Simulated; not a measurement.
A series of calculations on ThGa$_{2}$

## 1. Relaxation

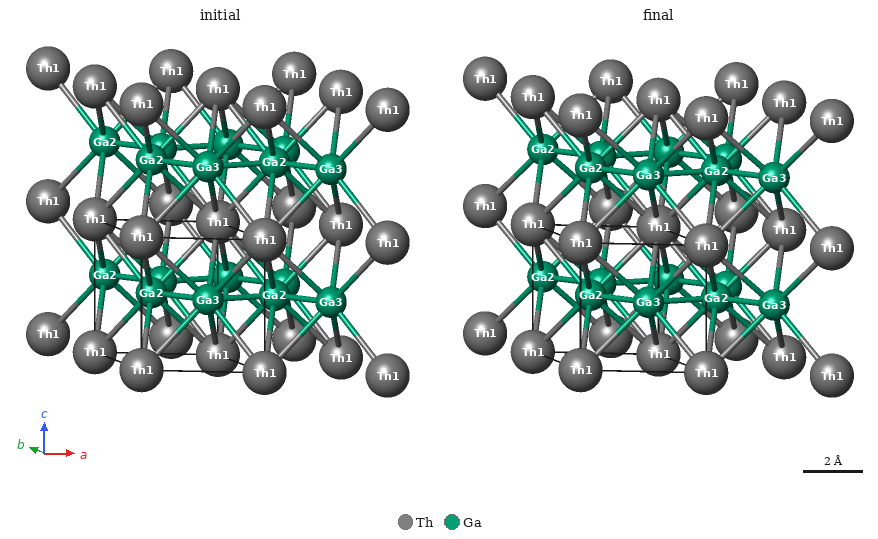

The structure of crystalline ThGa2 (built on the AlB2 type) (coarse preliminary run) before (left) and after (right) a relaxation, at one scale.

Style: ball-and-stick. Shown: the cell of the calculation, repeated 2 × 2 × 2 with one cell outlined, slightly off an axis.

The calculation used DFT LDA, scalar-relativistic, plane waves, PAW.

The input:
```yaml
crystal:
  lattice:
    - [4.2467134727, 0.0, 0.0]
    - [-2.1233567364, 3.6777617499, 0.0]
    - [0.0, 0.0, 4.5981802416]
  atoms:
    - { symbol: Th, position: [0.0, 0.0, 0.0] }
    - { symbol: Ga, position: [0.3333333333, 0.6666666667, 0.5] }
    - { symbol: Ga, position: [0.6666666667, 0.3333333333, 0.5] }
basis:
  ecutwfc: 420
  ecutrho_ratio: 4
kpoints:
  mp_grid: { grid: [6, 6, 4] }
hamiltonian:
  xc: lda
scf:
  occupations: { method: gaussian, width: 0.05 }
output:
  forces: true
  stress: true
  eigenvalues: true
relax:
  f_tol: 0.04
  max_steps: 40
  cell: { stress_tol: 0.4, fix: [volume] }
```

Command:
```bash
dft run input.yaml --threads 4 --pin off --max-ram 4096MiB --backend cpu --events-out ev --progress --plain --runs-dir out
```

Question: Describe what moved and what it gained.

Answer: The atoms keep their places relative to the cell (all moves are under 0.005 Å). The drawn cell changes at constant volume: a = b 4.247 → 4.338 Å (+2.1 %), c 4.598 → 4.407 Å (−4.1 %). Among the contacts that change: Ga2–Ga3 2.452 → 2.504 Å, Th1–Ga2 3.361 → 3.336 Å. The space group stays P6/mmm (No. 191). After 2 accepted moves (3 points after the start) the energy has fallen by 52.5 meV per cell of the calculation. All forces vanish by symmetry, so only the cell relaxes. The pressure goes from −9.91 to −10.43 GPa. At 1 point the geometry stayed and the basis and grid were re-selected for the new cell (energy shift of less than 0.05 meV per cell of the calculation at most each time).

## 2. Relaxation

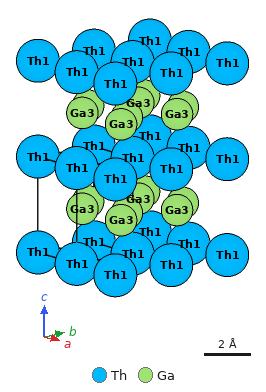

This is the input geometry for a relaxation of crystalline ThGa2 (built on the AlB2 type) (coarse preliminary run). Style: spheres-only. Shown: the cell of the calculation, repeated 2 × 2 × 2 with one cell outlined, slightly off an axis.

Case: volume 21.605 Å^3/atom.

Level of theory: DFT LDA, scalar-relativistic, plane waves, PAW.

Input
```yaml
crystal:
  lattice:
    - [4.191811269, 0.0, 0.0]
    - [-2.0959056345, 3.6302150468, 0.0]
    - [0.0, 0.0, 4.2592749857]
  atoms:
    - { symbol: Th, position: [0.0, 0.0, 0.0] }
    - { symbol: Ga, position: [0.3333333333, 0.6666666667, 0.5] }
    - { symbol: Ga, position: [0.6666666667, 0.3333333333, 0.5] }
basis:
  ecutwfc: 420
  ecutrho_ratio: 4
kpoints:
  mp_grid: { grid: [6, 6, 4] }
hamiltonian:
  xc: lda
scf:
  occupations: { method: gaussian, width: 0.05 }
output:
  forces: true
  stress: true
  eigenvalues: true
relax:
  f_tol: 0.04
  max_steps: 40
  cell: { stress_tol: 0.4, fix: [volume] }
```

Launched with:
```bash
dft run input.yaml --threads 4 --pin off --max-ram 4096MiB --backend cpu --events-out ev --progress --plain --runs-dir out
```

Question: What does the optimiser find from here?

Answer: Over 1 accepted move (2 points after the start) the energy falls by 2.7 meV per cell of the calculation. All forces vanish by symmetry, so only the cell relaxes. The pressure goes from −2.63 to −2.78 GPa. At 1 point the geometry stayed and the basis and grid were re-selected for the new cell (energy shift of less than 0.05 meV per cell of the calculation at most each time). The atoms keep their places relative to the cell (all moves are under 0.005 Å). The drawn cell changes at constant volume: a = b 4.192 → 4.210 Å (+0.4 %), c 4.259 → 4.222 Å (−0.9 %). Among the contacts that change: Ga2–Ga3 2.420 → 2.431 Å, Th1–Ga2 3.224 → 3.219 Å. The space group stays P6/mmm (No. 191). The run took 4 s on 4 threads of Arm Neoverse N1, on a shared host, peak memory 0.42 GiB.

The structure at the end:

```
Th Ga
1.0
     4.21038    0.00000    0.00000
    -2.10519    3.64630    0.00000
     0.00000    0.00000    4.22178
Th Ga
1 2
Direct
  0.00000 0.00000 0.00000
  0.33333 0.66667 0.50000
  0.66667 0.33333 0.50000
```

After the run, drawn alike:

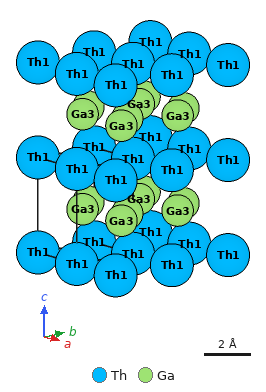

## 3. A change

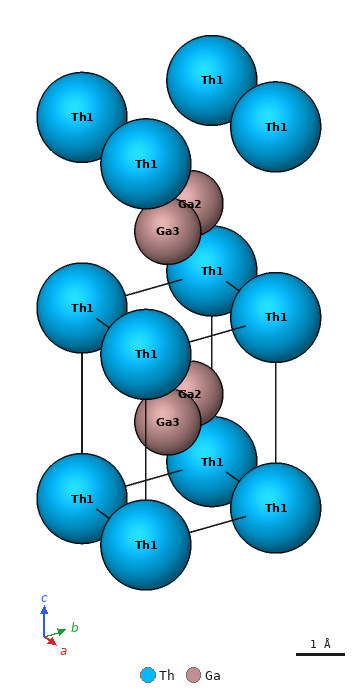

The starting point is solid ThGa$_{2}$ (built on the AlB2 type). The picture is a spheres-only view of the cell of the calculation, repeated 1 × 1 × 2 with one cell outlined, seen slightly off an axis.

Theory: DFT LDA, scalar-relativistic, plane waves, PAW. Settings: plane-wave cutoff 420 eV; k-point mesh 8 × 8 × 8; occupations gaussian; smearing width 0.05 eV; no spin polarisation.

Now this is done to it. The volume is changed by +4.1 %. The cell's shape and the atoms are relaxed at that volume.

### Predict the response.

It costs 10.8 meV per atom. Pressure: 0.1 GPa before, −4.0 GPa after. The volume changes by +4.1 %, with a = b 4.180 → 4.229 Å (+1.2 %), c 4.166 → 4.239 Å (+1.7 %). No atom moves by more than 0.005 Å relative to the cell. Near-neighbour distances before and after: Ga–Th 3.188 → 3.233 Å, Ga–Ga 2.413 → 2.442 Å. The space group stays P6/mmm (No. 191).

Drawn alike, the variant:

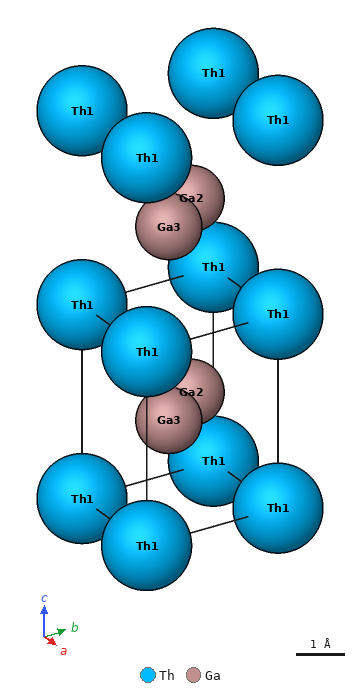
